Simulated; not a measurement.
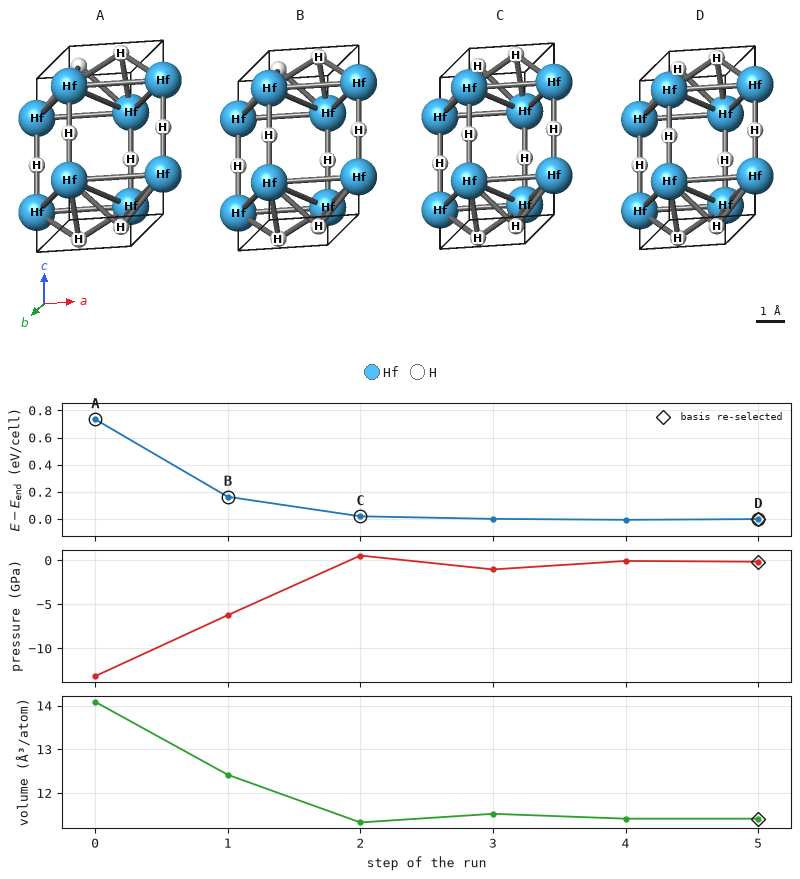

Frames of a relaxation of crystalline Hf2H3 (a generated structure, set up in P6/mmm) (coarse preliminary run), marked on the history of the run. Style: ball-and-stick. Shown: the cell of the calculation, from a free direction.

All numbers below come from DFT PBE, scalar-relativistic, plane waves, PAW.

The input:
```yaml
crystal:
  lattice:
    - [3.46664117, 0.0, 0.0]
    - [-1.73332058, 3.00219932, 0.0]
    - [0.0, 0.0, 6.76811628]
  atoms:
    - { symbol: Hf, position: [0.0, 0.0, 0.22946634] }
    - { symbol: Hf, position: [0.0, 0.0, 0.77053366] }
    - { symbol: H, position: [0.33333333, 0.66666667, 0.0] }
    - { symbol: H, position: [0.66666667, 0.33333333, 0.0] }
    - { symbol: H, position: [0.0, 0.0, 0.5] }
basis:
  ecutwfc: 420
kpoints:
  mp_grid: { grid: [6, 6, 4] }
hamiltonian:
  xc: pbe
scf:
  occupations: { method: gaussian, width: 0.1 }
  lower_state_search: "off"
output:
  forces: true
  stress: true
  eigenvalues: true
relax:
  adjacent_minimum: "off"
  f_tol: 0.04
  max_steps: 70
  cell: { stress_tol: 0.4 }
```

Run as
```bash
dft run input.yaml --threads 1 --pin off --max-ram 2560MiB --backend cpu --events-out ev --progress --plain --runs-dir out
```

### What happens along the run?

No atom moves by more than 0.005 Å relative to the cell. Cell: a = b 3.467 → 3.167 Å (−8.6 %), c 6.768 → 6.570 Å (−2.9 %). Volume −19.0 %. Near-neighbour distances that change, for instance: Hf1–Hf1 3.467 → 3.167 Å, Hf1–H3 2.533 → 2.367 Å, Hf1–Hf2 3.106 → 3.007 Å, Hf1–H5 1.831 → 1.781 Å. Bond angles that change, for instance: Hf1–H4–Hf2 75.6° → 78.9°, Hf1–H4–Hf1 86.3° → 84.0°. The space group stays P6/mmm (No. 191). Over 4 accepted moves (5 points after the start) the energy falls by 0.735 eV per cell of the calculation. Largest force component: 0.48 eV/Å at the start, 0.021 eV/Å at the end. Pressure: −13.14 GPa at the start and −0.15 GPa at the end. At 1 point the geometry stayed and the basis and grid were re-selected for the new cell (energy shift of 5.3 meV per cell of the calculation at most each time). Energy changes below include the shifts from bases selected anew. From step 0 to 1: Hf atoms move most (0.05 Å), volume −11.8 %, energy −0.570 eV per cell of the calculation. From step 1 to 2: Hf atoms move most (0.04 Å), volume −8.8 %, energy −0.144 eV per cell of the calculation. From step 2 to 5: volume +0.8 %, energy −20.5 meV per cell of the calculation.

The PBE cell relaxation behind this (5 atoms in its input) took 38 s on one thread of Intel Xeon at 2.5 GHz (Skylake/Cascade Lake), with a peak memory of 0.39 GiB. The host was shared, and the program was a development build.
